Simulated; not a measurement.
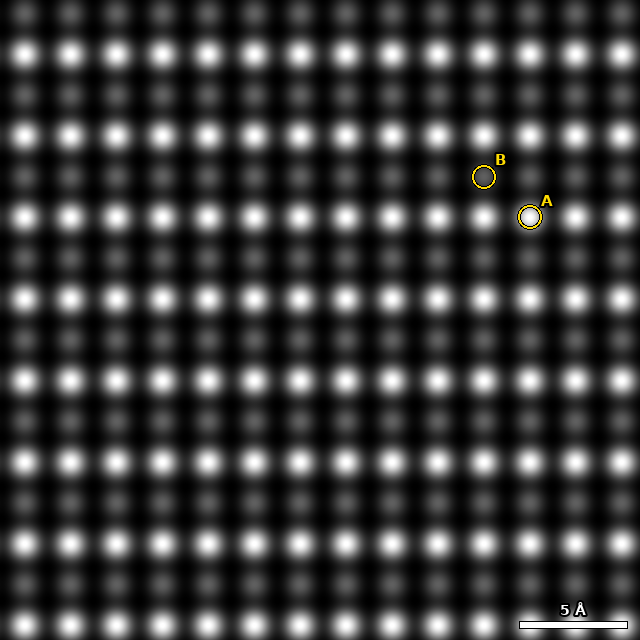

Dark-field STEM-like image of ThSb (P6_3/mmc, No. 194) along [210]. The image is simulated as a sum over atoms of Z^1.6, blurred by a 1.18 Å probe (no channelling). The probe carries 25 % of its weight in a tail 2.5 times as wide. Structure: the end point of a relaxation at fixed volume with the program, DFT PBEsol, scalar-relativistic, plane waves, PAW; the starting structure was generated, so it need not be a known form of this composition.

```yaml
crystal:
  lattice:
    - [4.37051, 0.00000, 0.00000]
    - [-2.18525, 3.78497, 0.00000]
    - [0.00000, 0.00000, 7.76334]
  atoms:
    - { symbol: Th, position: [0.00000, 0.00000, 0.00000] }
    - { symbol: Th, position: [0.00000, 0.00000, 0.50000] }
    - { symbol: Sb, position: [0.33333, 0.66667, 0.25000] }
    - { symbol: Sb, position: [0.66667, 0.33333, 0.75000] }
```

**What lies under each ring?**

A: Th (1 Th per 7.57 Å along the beam; the brightest kind). B: Sb (1 Sb per 7.57 Å along the beam; about 35 % of the brightest peak). Brightness is counted from the darkest point of the image.

Run time: a run of the PBEsol fixed-volume relaxation behind this (4 atoms in its input) took 8.7 s of wall time on 4 threads of Arm Neoverse N1, with a peak memory of 0.53 GiB. The host was shared, so the time is rough. The program was a development build.
